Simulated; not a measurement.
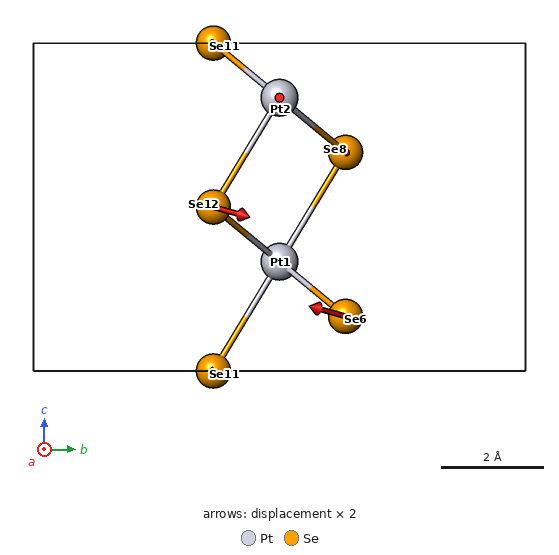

This is a relaxation of a wire of composition PtSe2. The starting structure is drawn; red arrows show the displacements (the part carried along by the change of the cell is left out), magnified 2 times.

A ball-and-stick model of the cell of the calculation, with the vacuum cut short (origin shifted), seen along the a axis.

Case: armchair ribbon, 5 formula units a period.

These are results of DFT PBE, scalar-relativistic, plane waves, PAW, not measurements.

The input:
```yaml
crystal:
  lattice:
    - [16.5, 0.0, 0.0]
    - [0.0, 11.9, 0.0]
    - [0.0, 0.0, 6.4924456621]
  atoms:
    - { symbol: Pt, position: [0.6135883409, 0.5, 0.3333333333] }
    - { symbol: Pt, position: [0.7271766819, 0.5, 0.8333333333] }
    - { symbol: Pt, position: [0.3864116591, 0.5, 0.3333333333] }
    - { symbol: Pt, position: [0.5, 0.5, 0.8333333333] }
    - { symbol: Pt, position: [0.2728233181, 0.5, 0.8333333333] }
    - { symbol: Se, position: [0.7271766819, 0.6099197191, 0.1666666667] }
    - { symbol: Se, position: [0.5, 0.6099197191, 0.1666666667] }
    - { symbol: Se, position: [0.6135883409, 0.6099197191, 0.6666666667] }
    - { symbol: Se, position: [0.2728233181, 0.6099197191, 0.1666666667] }
    - { symbol: Se, position: [0.3864116591, 0.6099197191, 0.6666666667] }
    - { symbol: Se, position: [0.6135883409, 0.3900802809, 0.0] }
    - { symbol: Se, position: [0.7271766819, 0.3900802809, 0.5] }
    - { symbol: Se, position: [0.3864116591, 0.3900802809, 0.0] }
    - { symbol: Se, position: [0.5, 0.3900802809, 0.5] }
    - { symbol: Se, position: [0.2728233181, 0.3900802809, 0.5] }
basis:
  ecutwfc: 420
kpoints:
  mp_grid: { grid: [1, 1, 5] }
hamiltonian:
  xc: pbe
scf:
  occupations: { method: gaussian, width: 0.05 }
output:
  forces: true
  stress: true
  eigenvalues: true
  populations: true
  write_density: true
  write_potential: true
  elf: true
  volumetric_format: npy
relax:
  adjacent_minimum: "off"
  f_tol: 0.02
  max_steps: 45
  cell: { fix: [a, b, alpha, beta, gamma], stress_tol: 0.03 }
```

Command:
```bash
dft run input.yaml --threads 4 --pin off --max-ram 11264MiB --backend cpu --events-out ev --progress --plain --runs-dir out
```

### Which element moves most?

Selenium: up to 0.46 Å, against 0.10 Å for platinum.

### What did the optimiser do to the structure, and how much energy did it gain?

The largest moves relative to the structure's centre, 0.46 Å, are those of Se6, Se9, Se12 and Se15. Largest moves by element: Se 0.46 Å, Pt 0.10 Å. Along the periodic axis the drawn cell goes c 6.492 → 6.348 Å (−2.2 %). Some distances before and after: Se6–Se12 3.395 → 2.678 Å, Pt2–Se12 2.529 → 2.436 Å, Pt1–Se11 2.529 → 2.499 Å, Pt1–Se14 2.529 → 2.520 Å. Among the angles between lasting bonds that change: Se9–Pt3–Se15 84.3° → 63.8°, Se6–Pt2–Se12 180.0° → 163.2°, Se7–Pt3–Se15 180.0° → 168.3°. Over 8 accepted moves (10 points after the start) the energy falls by 0.818 eV per cell of the calculation. Largest force component: 1.4 eV/Å at the start, 0.015 eV/Å at the end. The line search rejected the trial step at point 7 of the run, counted from 0. The SCF was repeated once at an unchanged geometry on a basis and grid sized afresh for the cell, which shifted the energy by 1.5 meV per cell of the calculation at most. Cost: 89 s on 4 threads of Intel(R) Xeon(R) 6975P-C (Granite Rapids) (shared host), peak memory 2.7 GiB.
